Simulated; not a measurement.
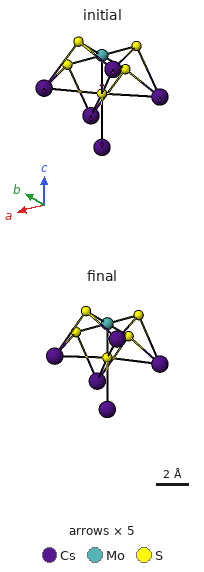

The structure of crystalline Cs2MoS4 (built on the K2MgH4-139 type type) before (top) and after (bottom) a relaxation, at one scale. The purple arrows give the displacements (the part carried along by the change of the cell is left out), 5 times their true length.

A ball-and-stick model of the atoms within 4.2 Å of the atom that moves most (axes of the conventional cell (2 times the calculation's cell)), seen from a free direction. Lengths and directions refer to the drawn axes.

Theory: DFT, PBEsol, plane waves, PAW. Settings: plane-wave cutoff 420 eV; k-point mesh 6 × 6 × 6; occupations fermi dirac; smearing width 0.03 eV; no spin polarisation; cell and atoms relaxed; force threshold 0.01 eV/Å; at most 120 steps.

Q: What changed between the two?

A: After 5 accepted moves (6 points after the start) the energy has fallen by 338 meV per atom. Largest force component: 2.5 eV/Å at the start, 0.0026 eV/Å at the end. The pressure goes from −8.75 to 0.04 GPa. At 1 point the geometry stayed and the basis and grid were re-selected for the new cell (energy shift of 0.2 meV per atom at most each time). The largest moves relative to the cell, 0.16 Å, are those of S atoms. By element the largest moves are S 0.16 Å, Cs 0.09 Å. Mo stays in place. Cell: a = b 5.270 → 4.786 Å (−9.2 %), c 17.816 → 16.875 Å (−5.3 %). Volume −21.9 %. Among the contacts that change: Cs–S 3.727 → 3.389 Å, Mo–S 2.638 → 2.339 Å, Mo–S 2.635 → 2.393 Å, Cs–S 3.677 → 3.472 Å. Bond angles that change, for instance: Cs–S–Cs 91.1° → 87.0°, Cs–S–Mo 88.9° → 93.0°, Cs–S–Cs 177.7° → 174.0°. The space group stays I4/mmm (No. 139). Cost: 18 s on 4 threads of Intel(R) Xeon(R) 6975P-C (Granite Rapids), with other jobs on the host, peak memory 0.78 GiB.
